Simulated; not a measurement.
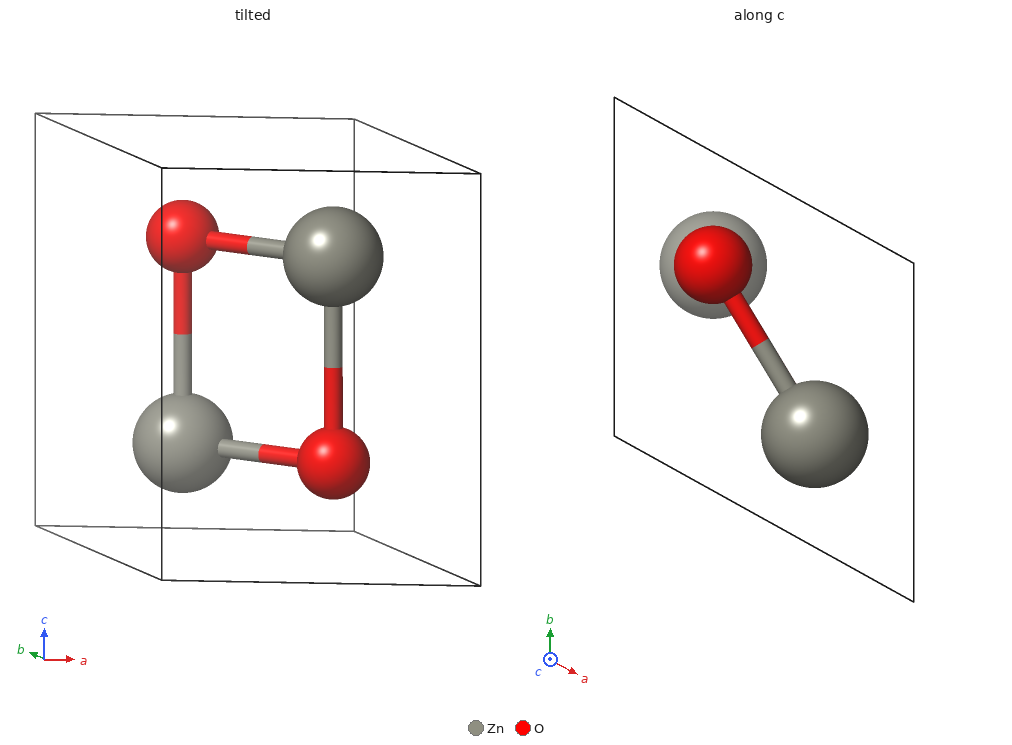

The crystal in a ball-and-stick representation, seen slightly off an axis and along the c axis. The parallelepiped is the simulation cell.

This input was run:
```yaml
crystal:
  lattice:
    - [3.4165334633, 0.0389484815, 0.0]
    - [-1.6745363572, 2.9393305313, 0.0]
    - [0.0, 0.0, 4.4775676713]
  atoms:
    - { symbol: Zn, position: [0.3304018306, 0.6667173169, 0.25] }
    - { symbol: Zn, position: [0.6695981694, 0.3332826831, 0.75] }
    - { symbol: O, position: [0.6704329686, 0.3332206364, 0.25] }
    - { symbol: O, position: [0.3295670314, 0.6667793636, 0.75] }
kpoints:
  mp_grid: { grid: [12, 12, 6] }
  band_path:
    path:
      - [0.0, 0.0, 0.0]
      - [0.5, 0.0, 0.0]
      - [0.3333333333, 0.3333333333, 0.0]
      - [0.0, 0.0, 0.5]
      - [0.5, 0.0, 0.5]
      - [0.3333333333, 0.3333333333, 0.5]
      - [0.333333, 0.317708, 0.494792]
    npoints: 1
hamiltonian:
  xc: r2scan
scf:
  occupations: { method: fixed }
  n_extra_bands: 5
output:
  forces: true
  stress: true
  eigenvalues: true
  write_density: true
  write_potential: true
  elf: true
  volumetric_format: npy
```
Run as:
```sh
dft run input.yaml --threads 4 --pin off --max-ram 3686MiB --backend cpu --events-out ev --progress --plain --runs-dir out
```

Electronic-structure method: unnamed code, DFT, r2SCAN, plane waves, PAW. Parameters: a cutoff energy of 500 eV, a 12×12×6 sampling of the Brillouin zone, no spin polarisation.

> What is the band gap, if any?

A semiconductor at this level, with a gap of 1.48 eV, direct.

> What is the pressure at this volume?

The computed pressure is 0.0 GPa, close to zero. The stress isn't hydrostatic: its largest component is 0.7 GPa in size.

It goes back to a structure type filled with these elements by a generator (whether the compound takes this form wasn't checked). The cell was then strained or its atoms displaced on purpose. The program was used for an electronic-structure calculation on it.

The r2SCAN single point behind this (4 atoms in its input) took 11 s on 4 threads of Arm Neoverse V2. The host was shared, and the program was a development build.
